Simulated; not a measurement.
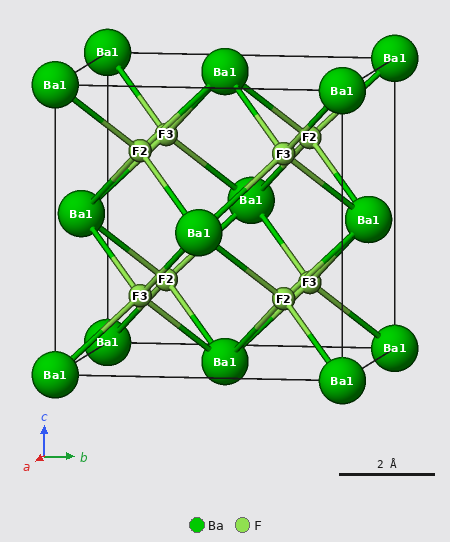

Fig. 1: The structure as given in the input (ball-and-stick view of the cell 4 times as large as that of the calculation, set on its symmetry axes, seen slightly off an axis; atoms are numbered from 1 in the order of the input). An atom can appear more than once, as a periodic image. Near neighbours in the periodic cell (some may lie outside the picture): Ba has 8 F at 2.68 Å; F has 4 Ba at 2.68 Å.

BaF2: single-point calculation

- system: BaF2 (3 atoms in the cell)
- method: DFT, PBEsol, plane waves, PAW

The structure was built on a prototype by a generator. The geometry comes from this level: r2SCAN. It belongs to a series of runs on one base structure; here: magnetization.initial_magnetization = 0.5.

Input:
```yaml
crystal:
  lattice:
    - [0.0, 3.0971637718, 3.0971637718]
    - [3.0971637718, 0.0, 3.0971637718]
    - [3.0971637718, 3.0971637718, 0.0]
  atoms:
    - { symbol: Ba, position: [0.0, 0.0, 0.0] }
    - { symbol: F, position: [0.25, 0.25, 0.25] }
    - { symbol: F, position: [0.75, 0.75, 0.75] }
kpoints:
  mp_grid: { grid: [6, 6, 6] }
hamiltonian:
  xc: pbesol
scf:
  occupations: { method: fixed }
  n_extra_bands: 4
  max_iter: 53
output:
  forces: true
  stress: true
  eigenvalues: true
magnetization:
  spin_polarized: true
  initial_magnetization: 0.5
```

Command:
```bash
dft run input.yaml --threads 4 --pin off --max-ram 3686MiB --backend cpu --events-out ev --progress --plain --runs-dir out
```

What the program printed:
```
Error: inconsistent input (scf.occupations.method, magnetization): a σ = 0 step fill (method: fixed, or a smearing width below the step floor) with no hard lock on the total moment puts the same N_el/2 bands in each spin channel, which gives a total moment of zero, but the starting moments sum to +0.5000 μB; make the starting moments (crystal.atoms[].spin / magnetization.per_species / magnetization.initial_magnetization) sum to zero, or set magnetization.spin_locking.lock_magnetization: hard with an even integer magnetization.initial_magnetization, or use a smearing method with a finite width, such as fermi_dirac
```

What the run reported:

```json
{"quantity": "outcome", "value": "refused by the program"}
{"quantity": "space group (tolerance 0.01 Å)", "value": "Fm-3m (225)"}
{"quantity": "hardware", "value": "4 threads of Arm Neoverse N1, 60 GiB of memory available, shared host"}
```

What went wrong:

Settings chosen away from the usual ones: magnetization.initial_magnetization = 0.5. The program refused the input: “inconsistent input (scf.occupations.method, magnetization): a σ = 0 step fill (method: fixed, or a smearing width below the step floor) with no hard lock on the total moment puts the same N_el/2 bands in each spin channel, which gives a total moment of zero, but the starting moments sum to +0.5000 μB …”

Time and hardware: the run behind this (3 atoms in its input) lasted 0.19 s of wall time on 4 threads of Arm Neoverse N1. The machine was shared with other jobs. The program was a development build.
